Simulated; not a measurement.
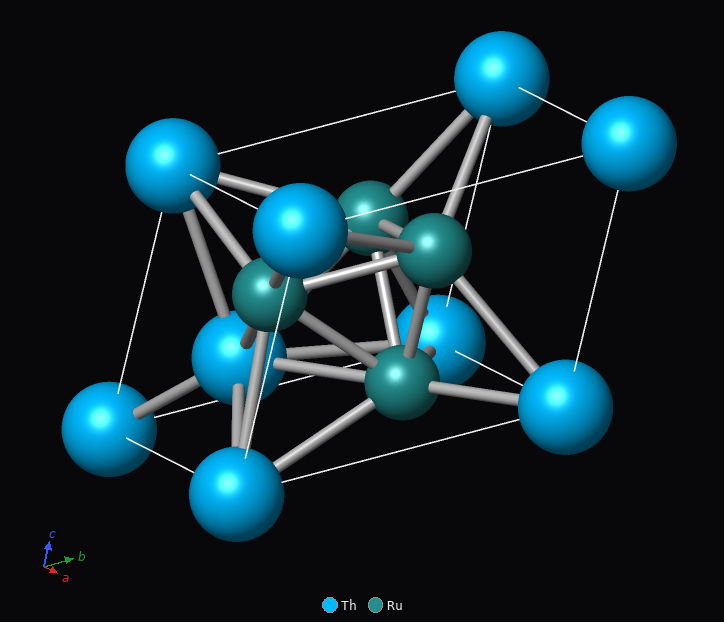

Crystal structure, ball-and-stick style, seen slightly off an axis. The wireframe shows the simulation cell.

```xyz
6
Lattice="0.0000 3.9074 3.9074 3.9074 0.0000 3.9074 3.9074 3.9074 0.0000" Properties=species:S:1:pos:R:3 pbc="T T T"
Th    0.0000    0.0000    0.0000
Th    1.9537    1.9537    1.9537
Ru    4.8842    4.8842    4.8842
Ru    4.8842    2.9305    2.9305
Ru    2.9305    2.9305    4.8842
Ru    2.9305    4.8842    2.9305
```

Setup: DFT, PAW plane waves, PBE; a 420 eV plane-wave basis, k-point mesh 8×8×8, Fermi-Dirac smearing of 0.03 eV, no spin polarisation.

> List the Bader charges.

Th +1.40 e; Ru -0.70 e.

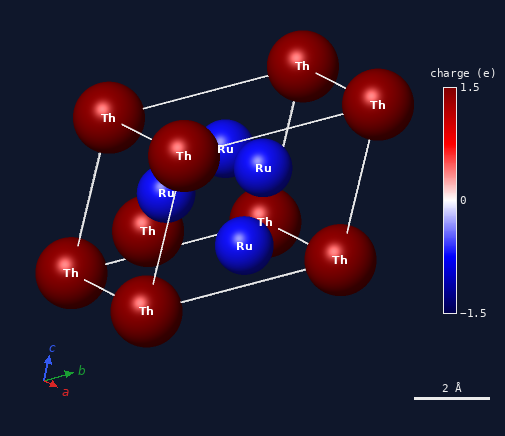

The atoms coloured by those charges.

Note that this is a generated cell, made by putting these elements into a known structure type (the compound may or may not exist in this form), and that it hasn't been relaxed. It was the input of a calculation with the program.

At this level of theory the cell isn't at rest (stretched, at -9 GPa), so its distances can differ from those at equilibrium, the more so the softer the solid.

Timing: the run behind this (6 atoms in its input) needed 26 s on one thread (processor not recorded). The program was a development build.
